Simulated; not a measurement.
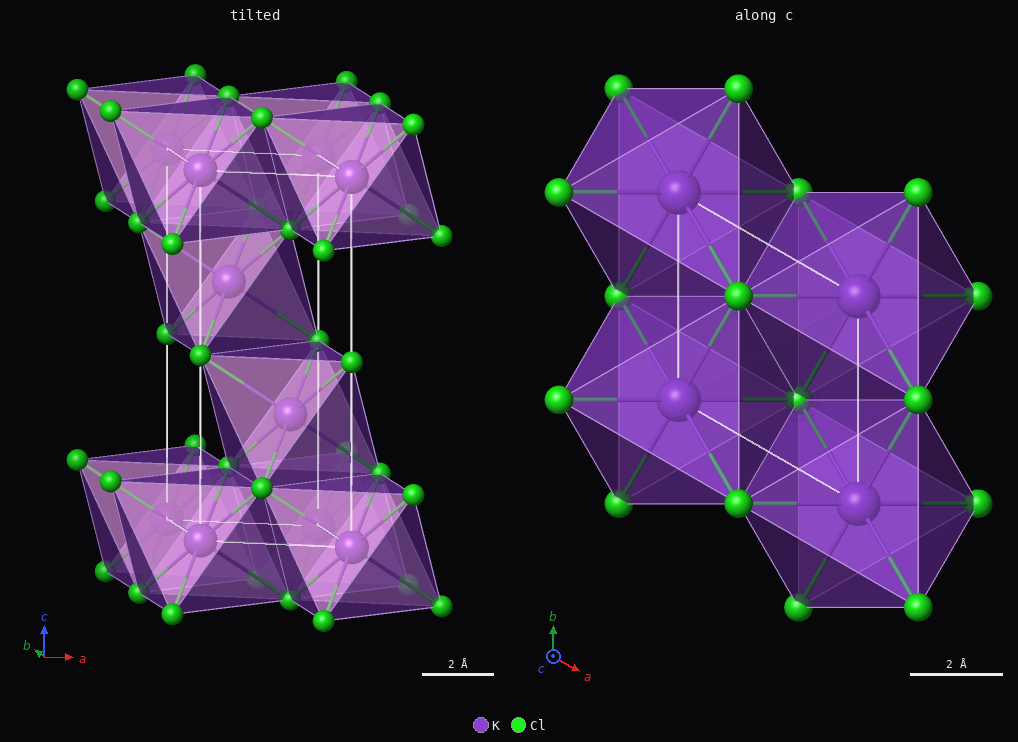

An orthographic polyhedral view of the structure, slightly off an axis and along the c axis. The parallelepiped is the conventional unit cell. A few atoms beyond the faces are included.

KCl, space group R-3m (No. 166), a = 4.536 Å, b = 4.536 Å, c = 10.669 Å, α = 90.00°, β = 90.00°, γ = 120.00°. Provenance: a structure type filled with these elements by a generator (whether the compound takes this form wasn't checked). The cell was then strained or its atoms displaced on purpose. The program was used for an electronic-structure calculation on it.

This one geometry was computed with an electronic-structure code (DFT, plane waves, PAW) at three levels of theory: r2SCAN, PBE and HSE06. It was relaxed with r2SCAN and then strained.

**How does the band gap change with the level of theory?**

PBE: a gap of 5.07 eV, direct; r2SCAN: a gap of 5.71 eV, direct; HSE06: a gap of 6.38 eV, direct.

**Collect the results in a table.**

| level | cutoff (eV) | k-mesh of the run's cell | gap (eV) | pressure (GPa) |
| --- | --- | --- | --- | --- |
| r2SCAN | 500 | 8×8×8 | 5.71 | -0.3 |
| PBE | 420 | 8×8×8 | 5.07 | 0.4 |
| HSE06 | 420 | 6×6×6 | 6.38 | 0.1 |

Gaps are taken on the k-mesh, the band path or extra points of each run.

Wall time of the runs with 2 atoms in the input: PBE single point, 0.9 s; r2SCAN single point, 2.5 s; HSE06 single point, 25 s. They ran on 4 threads of Arm Neoverse V2. Launch command: `dft run input.yaml --threads 4 --pin off --max-ram 4608MiB --backend cpu --events-out ev --progress --plain --runs-dir out`. This isn't a like-for-like benchmark. The hosts were shared, and the program was a development build.
